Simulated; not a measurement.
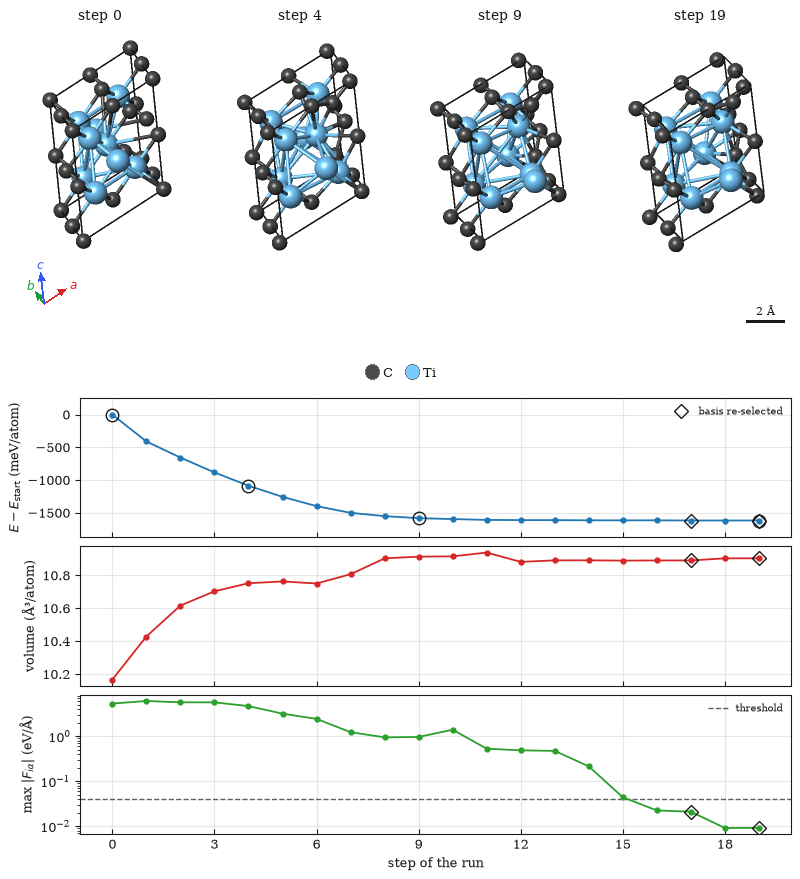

Frames of a relaxation of a crystal of TiC (a generated structure, set up in P1) (coarse preliminary run), marked on the history of the run. A ball-and-stick model of the cell of the calculation, reduced to other axes (origin shifted), seen slightly off an axis. Lengths and directions refer to the drawn axes.

Case: C and Ti exchanged on 2 pairs of sites drawn at random in a supercell of the crystal.

The calculation used DFT PBE, scalar-relativistic, plane waves, PAW. Set-up: plane-wave cutoff 420 eV; k-point mesh 3 × 3 × 3; occupations gaussian; smearing width 0.1 eV; no spin polarisation; cell and atoms relaxed; force threshold 0.04 eV/Å; at most 50 steps.

**Describe the path.**

After 17 accepted moves (19 points after the start) the energy has fallen by 1615 meV per atom. The largest force component goes from 5.4 to 0.0092 eV/Å. The pressure goes from 17.76 to 0.08 GPa. The SCF was repeated twice at an unchanged geometry on a basis and grid sized afresh for the cell, which shifted the energy by 2.6 meV per atom at most. A Ti atom moves most relative to the cell: 1.77 Å roughly along [3 −2 2]. Largest moves by element: Ti 1.77 Å, C 1.50 Å. The volume changes by +7.2 %, with a 6.128 → 6.039 Å (−1.4 %), b 6.128 → 6.355 Å (+3.7 %), c 6.128 → 6.031 Å (−1.6 %), α 60.0° → 62.8°, β 60.0° → 63.1°, γ 60.0° → 63.0°. Near-neighbour distances that change, for instance: Ti–Ti 2.181 → 4.309 Å, C–Ti 4.354 → 2.246 Å, Ti–Ti 4.840 → 2.951 Å, Ti–Ti 3.057 → 4.927 Å. New near contacts form, among them: C–C (2.11 → 1.48 Å), C–C (2.14 → 1.52 Å), C–C (2.15 → 1.47 Å), C–C (2.18 → 1.52 Å). Near contacts open, among them: Ti–Ti (2.14 → 3.90 Å), Ti–Ti (2.18 → 4.31 Å), Ti–Ti (3.06 → 4.93 Å). Bond angles that change, for instance: Ti–C–Ti 90.5° → 78.7°, Ti–C–Ti 89.1° → 78.4°, Ti–C–Ti 178.7° → 168.7°. The space group stays P1 (No. 1). Energy changes below include the shifts from bases selected anew. From step 0 to 4: a Ti atom moves most (0.77 Å), volume +5.8 %, energy −1084 meV per atom. From step 4 to 9: a Ti atom moves most (0.88 Å), volume +1.5 %, energy −495 meV per atom. From step 9 to 19: a C atom moves most (0.32 Å), energy −35.8 meV per atom.

| step | E − E(0), meV/atom | largest force component, eV/Å | pressure, GPa | volume, Å³/atom | note |
| --- | --- | --- | --- | --- | --- |
| 0 | 0.00 | 5.3877 | 17.76 | 10.168 |  |
| 1 | -408.63 | 6.1439 | 10.59 | 10.429 |  |
| 2 | -655.07 | 5.7381 | 5.70 | 10.617 |  |
| 3 | -881.48 | 5.7292 | 2.42 | 10.704 |  |
| 4 | -1084.37 | 4.7278 | 0.79 | 10.753 |  |
| 5 | -1254.29 | 3.2077 | 1.29 | 10.764 |  |
| 6 | -1395.98 | 2.4585 | 1.91 | 10.751 |  |
| 7 | -1498.17 | 1.2429 | 1.88 | 10.808 |  |
| 8 | -1548.89 | 0.9536 | 0.34 | 10.904 |  |
| 9 | -1579.68 | 0.9713 | 0.01 | 10.915 |  |
| 10 | -1593.54 | 1.4101 | -0.33 | 10.916 |  |
| 11 | -1606.20 | 0.5325 | -0.40 | 10.939 |  |
| 12 | -1609.35 | 0.4899 | 0.47 | 10.883 |  |
| 13 | -1609.77 | 0.4765 | -0.44 | 10.892 |  |
| 14 | -1612.47 | 0.2155 | 0.07 | 10.892 |  |
| 15 | -1612.83 | 0.0443 | 0.05 | 10.890 |  |
| 16 | -1612.85 | 0.0225 | 0.00 | 10.891 |  |
| 17 | -1615.44 | 0.0211 | 0.29 | 10.891 | same geometry, new basis |
| 18 | -1615.46 | 0.0092 | 0.09 | 10.904 |  |
| 19 | -1615.48 | 0.0092 | 0.08 | 10.904 | same geometry, new basis |

Run time: the PBE cell relaxation behind this (16 atoms in its input) took 4.2 min on 4 threads of Intel Xeon at 2.5 GHz (Skylake/Cascade Lake), with a peak memory of 0.75 GiB. The command was `dft run input.yaml --threads 4 --pin off --max-ram 9216MiB --backend cpu --events-out ev --progress --plain --runs-dir out`. The host was shared with other jobs. The program was a development build.
